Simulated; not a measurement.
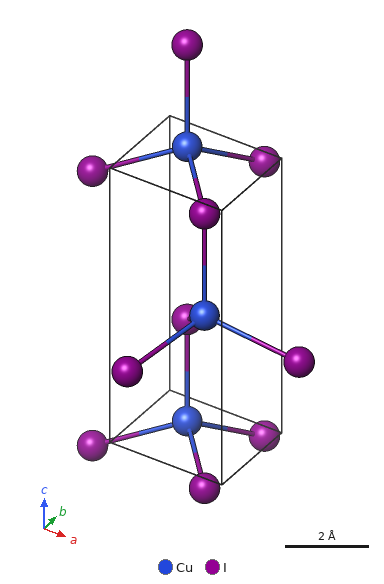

Shown here is a ball-and-stick view of the crystal, taken from a general direction. The wireframe shows the conventional unit cell. A few atoms beyond the faces are included.

CuI, space group P6_3mc (No. 186), a = 4.23 Å, b = 4.23 Å, c = 7.02 Å, α = 90.00°, β = 90.00°, γ = 120.00°.

Electronic-structure method: DFT, PBE, plane waves, PAW. Parameters: a basis cut at 420 eV, 12×12×4 k-mesh, Fermi-Dirac smearing of 0.02 eV, no spin polarisation.

> How large a gap does the method give, if there is one?

A semiconductor at this level, with a gap of 1.21 eV, direct.

> What pressure does the calculation give for this cell?

The computed pressure is 1.3 GPa (compressed: it would expand).

Source of the structure: a structure type filled with these elements by a generator (whether the compound takes this form wasn't checked). The cell was then strained or its atoms displaced on purpose. It was the input of a calculation with the program.

Timing: the PBE single point behind this (4 atoms in its input) took 14 s on 4 threads (processor not recorded). The program was a development build.
